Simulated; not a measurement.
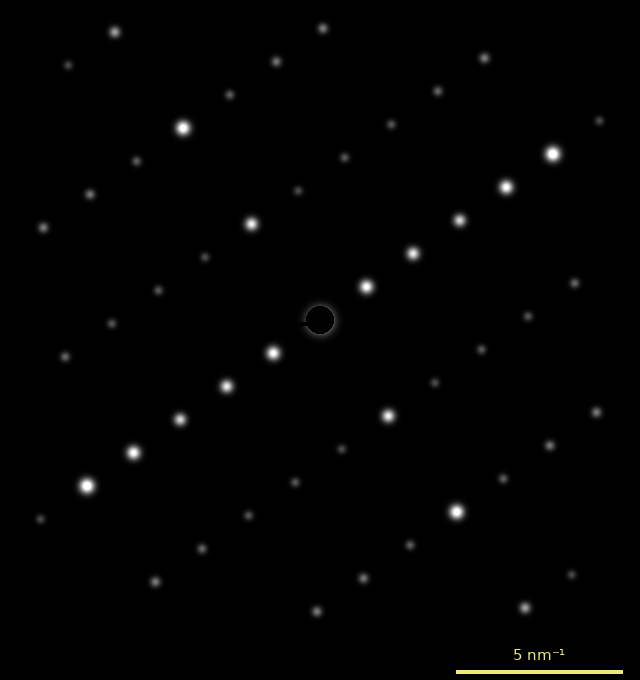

Kinematic zone-axis pattern, calculated for 80 keV electrons with B = 0.8 Å².

Q: Read the repeat vectors of the pattern off the scale bar.

A: The spots form a rectangular net whose two shortest vectors correspond to d = 5.80 Å and 2.81 Å, 90.0° apart.

Q: What is the point symmetry of the pattern, intensities included?

A: 2mm. A zero-layer kinematic pattern is always centrosymmetric (Friedel's law).

Q: What was simulated?

A: This cannot be fixed from one zone alone; the pattern is [210] of Ni, space group R-3m (No. 166), a = 5.629 Å, c = 17.395 Å (hexagonal axes). The net vectors are 0 0 3 and 1 -2 0. Structure: the end point of a relaxation with DFT PBEsol, scalar-relativistic, plane waves, PAW; the starting structure was generated, so it need not be a known form of this composition.

Timing: the PBEsol cell relaxation behind this (12 atoms in its input) took 6.8 min (wall time) on 4 threads (processor not recorded). The program was a development build.
